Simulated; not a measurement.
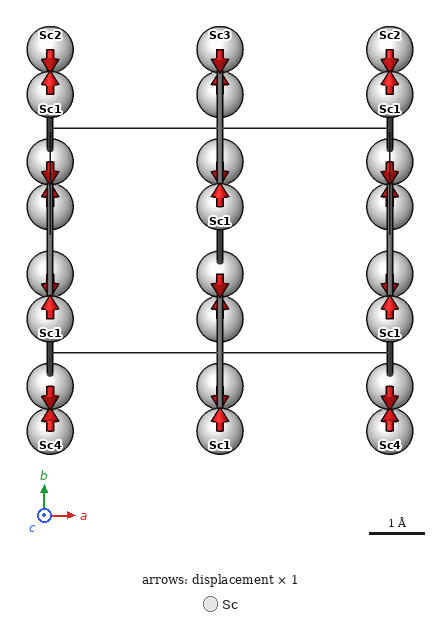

This is a relaxation of a crystal of Sc (built on the iodine_64 type) (coarse preliminary run). The starting structure is drawn; red arrows show the displacements (the part carried along by the change of the cell is left out), at their true length.

Style: ball-and-stick. Shown: the conventional cell (2 times the calculation's cell), along the c axis. Lengths and directions refer to the drawn axes.

Case: iodine type (Cmce, No. 64).

Theory: DFT PBEsol, scalar-relativistic, plane waves, PAW.

The input:
```yaml
crystal:
  lattice:
    - [3.0882222546, -2.0410786644, 0.0]
    - [3.0882222546, 2.0410786644, 0.0]
    - [0.0, 0.0, 8.3260685457]
  atoms:
    - { symbol: Sc, position: [0.85, 0.15, 0.117] }
    - { symbol: Sc, position: [0.65, 0.35, 0.617] }
    - { symbol: Sc, position: [0.15, 0.85, 0.883] }
    - { symbol: Sc, position: [0.35, 0.65, 0.383] }
basis:
  ecutwfc: 420
kpoints:
  mp_grid: { grid: [6, 6, 2] }
hamiltonian:
  xc: pbesol
scf:
  occupations: { method: gaussian, width: 0.1 }
  lower_state_search: "off"
output:
  forces: true
  stress: true
  eigenvalues: true
relax:
  adjacent_minimum: "off"
  f_tol: 0.04
  max_steps: 70
  cell: { stress_tol: 0.4 }
```

What happened in the run?

Answer. The largest moves relative to the cell, 0.46 Å, are those of Sc1, Sc2, Sc3 and Sc4. Sc3 goes roughly along −b. The drawn cell changes as follows: a 6.176 → 4.570 Å (−26.0 %), b 4.082 → 4.587 Å (+12.4 %), c 8.326 → 8.983 Å (+7.9 %); the volume changes by −10.3 %. Among the contacts that change: Sc1–Sc3 2.301 → 3.204 Å, Sc1–Sc4 3.800 → 3.202 Å, Sc1–Sc3 (another image) 3.742 → 3.206 Å, Sc1–Sc1 3.702 → 3.237 Å. Bond angles that change, for instance: Sc3–Sc1–Sc4 105.2° → 88.9°, Sc3–Sc1–Sc4 167.0° → 179.9°, Sc3–Sc1–Sc4 169.5° → 179.8°. The space group, which depends on the tolerance, stays Cmce (No. 64). After 6 accepted moves (7 points after the start) the energy has fallen by 3.022 eV per cell of the calculation. Largest force component: 1.7 eV/Å at the start, 0.014 eV/Å at the end. Pressure: −3.35 GPa at the start and 0.12 GPa at the end. The SCF was repeated once at an unchanged geometry on a basis and grid sized afresh for the cell, which shifted the energy by 0.8 meV per cell of the calculation at most.

Limits of the set-up: the k-point mesh may be coarse for a cell with partly filled bands.

The PBEsol cell relaxation behind this (4 atoms in its input) took 22 s (wall time) on one thread (processor not recorded). The program was a development build.
